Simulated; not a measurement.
```
CELL_PARAMETERS angstrom
3.13500 0.00000 0.00000
0.00000 3.13500 0.00000
0.00000 0.00000 21.40500
ATOMIC_POSITIONS crystal
Mo 0.00000 0.00000 0.28031
Mo 0.50000 0.50000 0.35354
Mo 0.00000 0.00000 0.42677
Mo 0.50000 0.50000 0.50000
Mo 0.00000 0.00000 0.57323
Mo 0.50000 0.50000 0.64646
Mo 0.00000 0.00000 0.71969
```

Not relaxed (largest force 1.6 eV/Å); computed without spin polarisation.

Theory: DFT PBEsol, scalar-relativistic, plane waves, PAW.

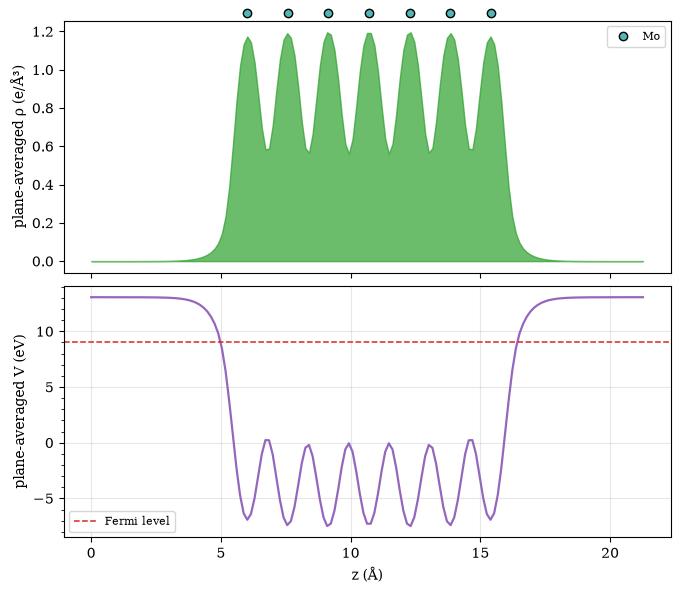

Mo (slab). Plane average of the electrostatic potential (local pseudopotential plus Hartree) felt by an electron and of the valence electron density across the slab. Circles mark the heights of the atoms.

How far below the vacuum level is the Fermi level?

Answer. The potential is flat in the vacuum, 4.1 eV above the Fermi level; this is the work function, the same on both faces.

How thick is the slab, and how wide the vacuum?

Answer. The outermost nuclei are 9.4 Å apart, in 7 atomic planes; the rest of the cell's height, 12.0 Å, is vacuum.

Time and hardware: the PBEsol single point behind this (7 atoms in its input) took 9.7 s of wall time on 4 threads of Arm Neoverse V2, with a peak memory of 0.83 GiB. The host was shared, so the time is rough. The program was a development build.
